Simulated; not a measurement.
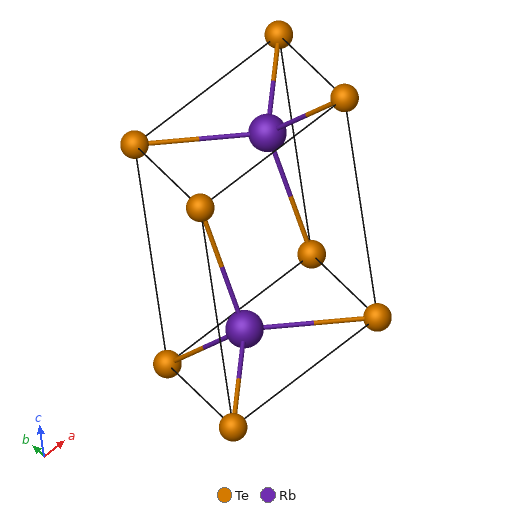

System: Rb₂Te, space group Fm-3m (No. 225) (cell built by us, not taken from a database). The picture shows the cell.

Input of the run:
```
crystal:
  lattice:
    - [0.0, 4.2761695857, 4.2761695857]
    - [4.2761695857, 0.0, 4.2761695857]
    - [4.2761695857, 4.2761695857, 0.0]
  atoms:
    - { symbol: Te, position: [0.0, 0.0, 0.0] }
    - { symbol: Rb, position: [0.25, 0.25, 0.25] }
    - { symbol: Rb, position: [0.75, 0.75, 0.75] }
kpoints:
  mp_grid: { grid: [4, 4, 4] }
hamiltonian:
  xc: r2scan
scf:
  occupations: { method: fixed }
dielectric: {}
```

Command:
```bash
dft run input.yaml --threads 2 --pin off --max-ram 2211MiB --backend cpu --events-out ev --progress --plain --runs-dir out
```

Calculation: Born effective charges by linear response at the zone centre, in units of the proton charge, Cartesian axes of the given cell; DFT, r2SCAN, plane waves, PAW. Level: r2SCAN, no spin polarisation.

```
            setting   value
periodic directions       3
         potentials     PAW
        wave cutoff  500 eV
             k mesh   4×4×4
```

What does the calculation give for the mean Born effective charge of each atom? The cases: Te; Rb 1; Rb 2.

The largest in size is that of Te, −1.94 e, and the charges add up to 0.00 e. The charges are isotropic.

| atom | mean Born effective charge (e) |
| --- | --- |
| Te | −1.937 |
| Rb 1 | 0.969 |
| Rb 2 | 0.969 |

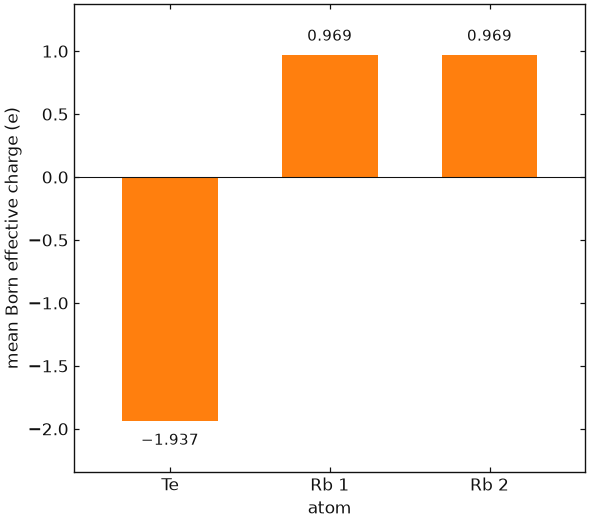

Run time: the run behind this (3 atoms in its input) needed 1.7 min of wall time on 2 threads of Arm Neoverse V1, with a peak memory of 1.5 GiB. The host was shared with other jobs. The program was a development build.
